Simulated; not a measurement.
Input file:

```
crystal:
  lattice:
    - [2.558033, -4.430564, 0.504209]
    - [2.786986, 4.562753, -0.252104]
    - [0.403233, -0.69839, 9.882655]
  atoms:
    - { symbol: Si, position: [0.3306824435, 0.1986079884, 0.0687047571] }
    - { symbol: Si, position: [0.8684449917, 0.1985916615, 0.1803188877] }
    - { symbol: Si, position: [0.8075746442, 0.6146318838, 0.1245149345] }
    - { symbol: Si, position: [0.8330100593, 0.6654693081, 0.6245105415] }
    - { symbol: Si, position: [0.8161117447, 0.3548548296, 0.4190161721] }
    - { symbol: Si, position: [0.5392721487, 0.3548680367, 0.8300061187] }
    - { symbol: Si, position: [0.5386668576, 0.8038761977, 0.8615380938] }
    - { symbol: Si, position: [0.2657109517, 0.8038499578, 0.387493896] }
    - { symbol: Ti, position: [0.3389923803, 0.1481931511, 0.5948069359] }
    - { symbol: Ti, position: [0.809738556, 0.1481932799, 0.6542185248] }
    - { symbol: Ti, position: [0.3759049888, 0.7512945052, 0.1245149047] }
    - { symbol: Ti, position: [0.3208073641, 0.6410732872, 0.624518609] }
    - { symbol: Ti, position: [0.3169581916, 0.3179503911, 0.3305986134] }
    - { symbol: Ti, position: [0.0015323115, 0.3179771328, 0.918430501] }
    - { symbol: Ti, position: [0.7879067122, 0.8397289127, 0.3727149883] }
    - { symbol: Ti, position: [0.0523431149, 0.8397452976, 0.8763158198] }
basis:
  ecutwfc: 420
kpoints:
  mp_grid: { grid: [8, 7, 4] }
hamiltonian:
  xc: pbesol
scf:
  occupations: { method: gaussian, width: 0.1 }
  n_extra_bands: 8
output:
  forces: true
  stress: true
  eigenvalues: true
  populations: true
  dos:
    method: { smearing: { sigma: 0.1, scheme: gaussian } }
    projected: true
    de: 0.02
  write_density: true
  write_potential: true
  elf: true
  volumetric_format: npy
```

Run with:

```sh
dft run input.yaml --threads 4 --pin off --max-ram 9216MiB --backend cpu --events-out ev --progress --plain --runs-dir out
```

Below, planes, directions and counts refer to the conventional cell (a = 5.14 Å, b = 9.39 Å, c = 9.92 Å, α = 90.00°, β = 100.29°, γ = 90.00°).

Space group C2 (the run itself found P1); a generated structure, not necessarily the stable one; computed without spin polarisation.

All numbers below come from DFT PBEsol, scalar-relativistic, plane waves, PAW.

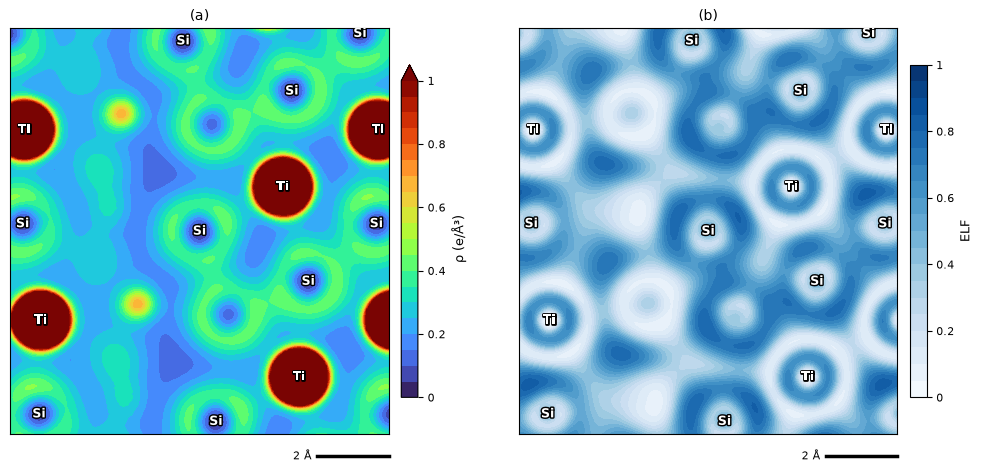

TiSi. (a) valence electron density; (b) ELF on the (110) plane of the conventional cell.

In a PAW calculation such maps are meaningful between the atoms, not at the nuclei.

> What does the map show?

- The plane passes through Si and Ti nuclei.
- Atoms just off the plane (Si, 0.3 Å away and Ti, 0.9 Å away) can leave unmarked features too.
- Si–Si (2.50 Å): ρ at the midpoint is about 0.36 e/Å³; the ELF peaks at about 0.60 between the atoms.
- Ti–Si (2.63 Å): ρ is about 0.29 e/Å³ halfway; the ELF peaks at about 0.75 in the valence shell of Si, 0.9 Å from its nucleus, and is about 0.35 at the midpoint.
- Between the atoms the lowest density in this plane is 0.12 e/Å³.
- The features right at Ti lie inside the PAW spheres, where the map follows smoothed inner orbitals and isn't to be read closely.

> Metal or insulator at this level of theory?

It is metallic or semimetallic at this level of theory: no gap opens.

Timing: the PBEsol single point behind this (16 atoms in its input) took 82 s (wall time) on 4 threads of Arm Neoverse V2, with a peak memory of 1.6 GiB. The host was shared with other jobs. The program was a development build.
